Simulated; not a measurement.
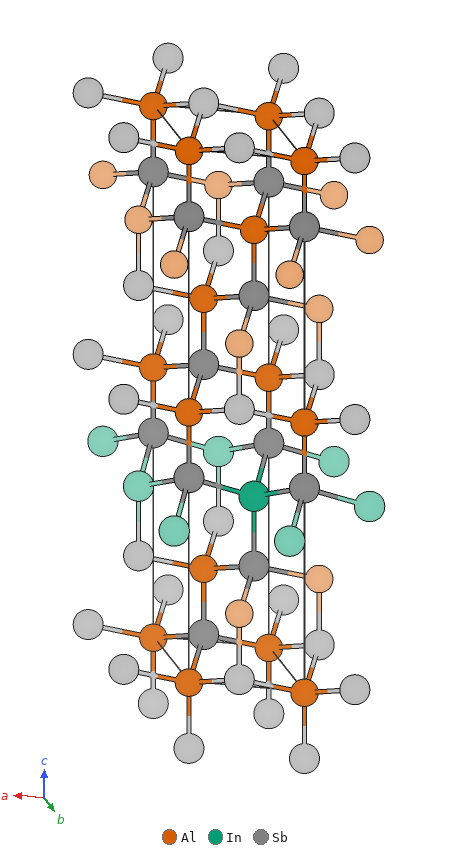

This ball-and-stick model is shown from a general direction. The edges of the conventional unit cell are marked. Every bond is drawn to its end, so some atoms lie outside the box, in fainter colours.

Al5InSb6, space group P3m1 (No. 156), a = 4.45 Å, b = 4.45 Å, c = 21.79 Å, α = 90.00°, β = 90.00°, γ = 120.00°.

Computational set-up: unnamed code, DFT PBE, scalar-relativistic, plane waves, PAW, plane waves up to 420 eV, k-grid 6×6×2, Gaussian smearing of 0.02 eV, no spin polarisation.

> Does it come out as a metal, or with a gap?

A semiconductor at this level, with a gap of 0.68 eV, direct.

> Give the pressure and its sign.

The computed pressure is 0.0 GPa, close to zero.

The model was built from a structure type filled with these elements by a generator (whether the compound takes this form wasn't checked). Earlier steps of the study, as a rule a relaxation of our own, may have changed the cell and positions, so they can lie some per cent off the listed ones. It went into a calculation with the program.

The PBE single point behind this (12 atoms in its input) took 1.9 min of wall time on 4 threads of Arm Neoverse V1, with a peak memory of 2.1 GiB. Launch command: `dft run input.yaml --threads 4 --pin off --max-ram 8192MiB --backend cpu --events-out ev --progress --plain --runs-dir out`. The host was shared, and the program was a development build.
